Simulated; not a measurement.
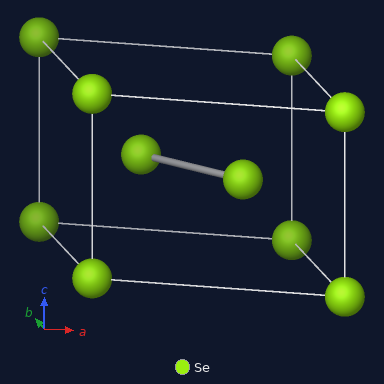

System: Se, space group P6/mmm (No. 191). The picture shows the conventional cell.

Starting cell:
```
Se
1.0
     4.69903    0.00000    0.00000
    -2.34951    4.06948    0.00000
     0.00000    0.00000    3.33382
Se
3
Direct
  0.00000 0.00000 0.00000
  0.33333 0.66667 0.50000
  0.66667 0.33333 0.50000
```

Input of one of the runs behind the figure:
```
crystal:
  lattice:
    - [4.6355198472, 0.0, 0.0]
    - [-2.3177599236, 4.0144779474, 0.0]
    - [0.0, 0.0, 3.2887624802]
  atoms:
    - { symbol: Se, position: [0.0, 0.0, 0.0] }
    - { symbol: Se, position: [0.3333333333, 0.6666666667, 0.5] }
    - { symbol: Se, position: [0.6666666667, 0.3333333333, 0.5] }
hamiltonian:
  xc: pbe
  pseudopotentials:
    kind: paw
    paw:
      Se: "pseudopotentials/Se.paw"
basis:
  ecutwfc: 420
  fft_grid_basis: typed
kpoints:
  mp_grid: { grid: [9, 9, 11], shift: [0, 0, 0] }
magnetization:
  spin_polarized: false
scf:
  occupations: { method: fermi_dirac, width: 0.1 }
  lower_state_search: "off"
output:
  stress: true
  write_density: true
  write_potential: true
  elf: true
  volumetric_format: npy
```

Command:
```bash
dft run input.yaml --threads 1 --pin off --max-ram 3584MiB --backend cpu --events-out ev --progress --plain --runs-dir out
```

Calculation: plane-wave DFT, scalar-relativistic PAW made under PBE with cores redone for the functional, no dispersion; the given relaxed cell is scaled uniformly, energy at zero smearing counts from the unscaled cell, pressure at the given Fermi-Dirac smearing is positive in compression. Level: PBE, no spin polarisation.

- wave cutoff: 420 eV
- smearing width: 0.1 eV
- k mesh: 9×9×11

V(given) is 21.25 Å³/atom.

Describe the result: the energy change per atom and pressure against V/V(given). The V/V(given) takes the values 0.88, 0.92, 0.96, 1.00, 1.04, 1.08, 1.12.

A third-order Birch–Murnaghan fit gives V0 = 21.20 Å³/atom, B0 = 67.5 GPa and B′ = 4.7. The energy change per atom is 78.54 meV at V/V(given) 0.88 and 54.03 meV at 1.12; the lowest computed point is at V/V(given) 1.00 (0.00 meV). The pressure falls from 11.43 GPa at V/V(given) 0.88 to −5.82 GPa at 1.12, and changes sign near 1.00.

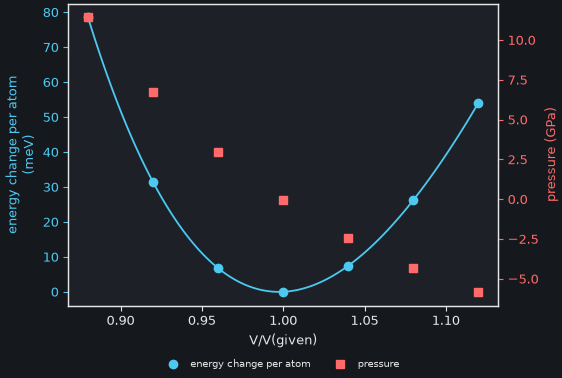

Run times: 7 timed runs behind this (PBE equation of state; inputs of 3 atoms) took 5.8 to 11 s of wall time each (median 9.2 s), on one thread of Intel Xeon Platinum 8259CL (Skylake/Cascade Lake). The hosts were shared, and the program was a development build.
